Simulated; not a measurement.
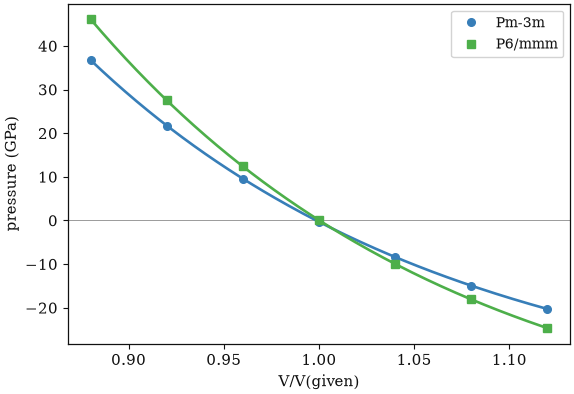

The figure shows the pressure against V/V(given), with one curve for each structure, for Cr.

Calculation: plane-wave DFT, scalar-relativistic PAW made under PBE with cores redone for the functional, no dispersion; the given relaxed cell is scaled uniformly, energy at zero smearing counts from the unscaled cell, pressure at the given Fermi-Dirac smearing is positive in compression. Level: LDA, spin-polarised.

wave cutoff 420 eV; smearing width 0.05 eV.

Settings that differ: Pm-3m: k mesh 13×13×13; P6/mmm: k mesh 10×10×16; V(given) differs: Pm-3m 11.91 Å³/atom, P6/mmm 11.08 Å³/atom.

> Order the curves by fitted bulk modulus, smallest first.

Pm-3m 225, P6/mmm 277 GPa.

> For Pm-3m: read off the course of the pressure.

It falls from 36.75 GPa at V/V(given) 0.88 to −20.30 GPa at 1.12, and changes sign near 1.00.

Note: search for a lower magnetic state is off.

The computed values:

Pm-3m:
```csv
V/V(given),pressure (GPa)
0.88,36.75
0.92,21.74
0.96,9.57
1.00,-0.33
1.04,-8.39
1.08,-14.95
1.12,-20.30
```

P6/mmm:
```csv
V/V(given),pressure (GPa)
0.88,46.12
0.92,27.53
0.96,12.37
1.00,0.05
1.04,-9.97
1.08,-18.10
1.12,-24.69
```

Run times: 14 timed runs behind this (inputs of 2 to 3 atoms) took 4 to 19 s of wall time each (median 8.1 s), on 2 threads of AMD EPYC 7R43 (Zen 3) or Arm Neoverse V2. The hosts were shared, and the program was a development build.
